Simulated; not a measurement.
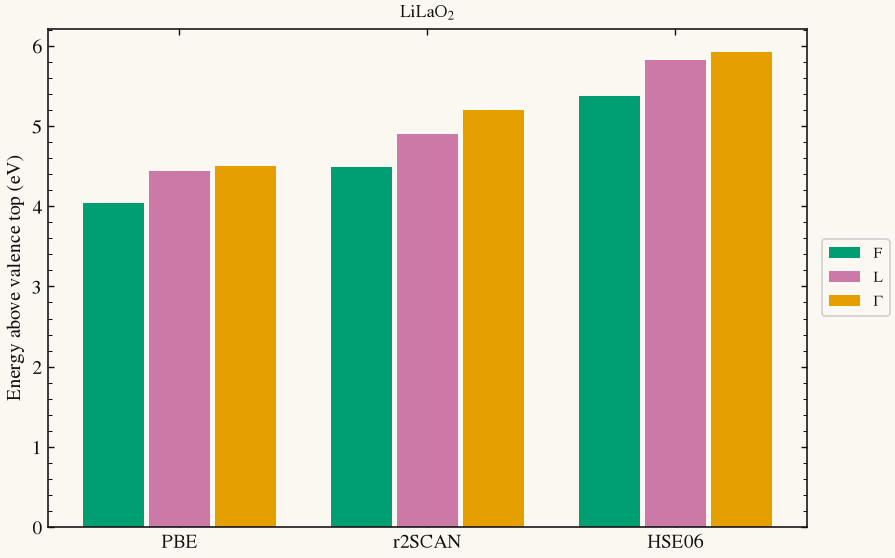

Lowest conduction level at each named k point, counted from the valence-band top at L, by several methods on one cell of LiLaO2, space group R-3m (No. 166), 4 atoms in the primitive cell, relaxed with r2SCAN; a = 3.631 Å, c = 15.116 Å (hexagonal axes). All runs are without spin-orbit coupling and carry no moments. The names follow the standardised cell of this lattice; in reduced coordinates of the cell that was run, F is (0.5, 0, 0.5) and L is (0.5, 0, 0).

### Does HSE06 shift these levels rigidly from PBE?

The shifts are +1.34 eV at F, +1.39 eV at L and +1.42 eV at Γ, and at points that aren't plotted +2.12 eV (Z): over the named points that both runs hold, a spread of 0.78 eV on a mean of 1.57 eV, so one shift doesn't describe them.

### How do the methods rank at F?

From low to high: PBE 4.04, r2SCAN 4.49, HSE06 5.38 eV.

### Do the methods agree on which of these conduction levels is lowest?

Yes: all put it at F.

```
method  program  F (eV)  L (eV)  Γ (eV)
   PBE  unnamed    4.04    4.44    4.50
r2SCAN  unnamed    4.49    4.90    5.20
 HSE06  unnamed    5.38    5.83    5.92
```

Settings. PBE: built-in PAW set, 8×8×8 k mesh, 420 eV cutoff, Fermi-Dirac smearing of 0.02 eV. r2SCAN: built-in PAW set, 8×8×8 k mesh, 500 eV cutoff, fixed occupations. HSE06: built-in PAW set, 6×6×6 k mesh, 420 eV cutoff, fixed occupations.

The cell was built by a generator and needn't be a form met in nature. PBE and r2SCAN: semilocal functionals put the empty 4f levels of La too low. LDA, GGA and most meta-GGA functionals understate gaps. r2SCAN and HSE06: the PAW data sets were made with another functional. The names follow the standardised cell of this lattice; in reduced coordinates of the cell that was run, Z is (0.5, 0.5, 0.5).

Wall-clock times with 4 atoms in the input: PBE single point, 1.4 s; r2SCAN single point, 3.5 s; HSE06 single point, 2.1 min. They ran on 4 threads of Arm Neoverse V1. Launch command: `dft run input.yaml --threads 4 --pin off --max-ram 4608MiB --backend cpu --events-out ev --progress --plain --runs-dir out`. This isn't a like-for-like benchmark. The hosts were shared, and the program was a development build.
